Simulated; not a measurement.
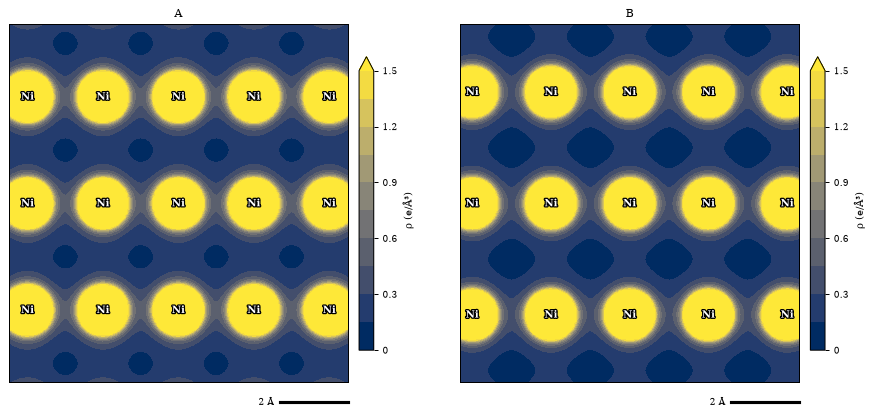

Ni. The valence charge density (pseudo) of two cells that differ in size, on the (011) plane of each (indices in the axes of the calculation cell), at one length scale and on one colour scale; one has 10.8 and the other 12.3 Å³ an atom.

Level of theory: DFT, r2SCAN, plane waves (500 eV) with PAW, scalar-relativistic.

Core electrons are frozen (PAW), and the valence fields are smoothed inside the atomic spheres.

The larger cell:

```
Ni
1.0
     2.30526    0.00000    0.00000
     0.00000    2.30526    0.00000
     0.00000    0.00000    2.30526
Ni
1
Direct
  0.00000 0.00000 0.00000
```

The smaller cell: a = 2.209 Å, b = 2.209 Å, c = 2.209 Å, α = 90.00°, β = 90.00°, γ = 90.00°.

Q: Which is the denser cell? Describe the effect of the change.

A: Panel A is the smaller cell, by 12 % in volume. From the larger cell to the smaller, the shortest Ni–Ni contact goes from 2.31 to 2.21 Å, and the density at its midpoint from 0.39 to 0.48 e/Å³; the largest moment (Ni) goes from 0.9 to 0.5 μB.

Of two timed runs behind this, the shorter took 35 s of wall time and the longer 59 s, on one thread of Intel Xeon Platinum 8259CL (Skylake/Cascade Lake). Of these: r2SCAN equation of state, 35 s. The hosts were shared with other jobs. The program was a development build.
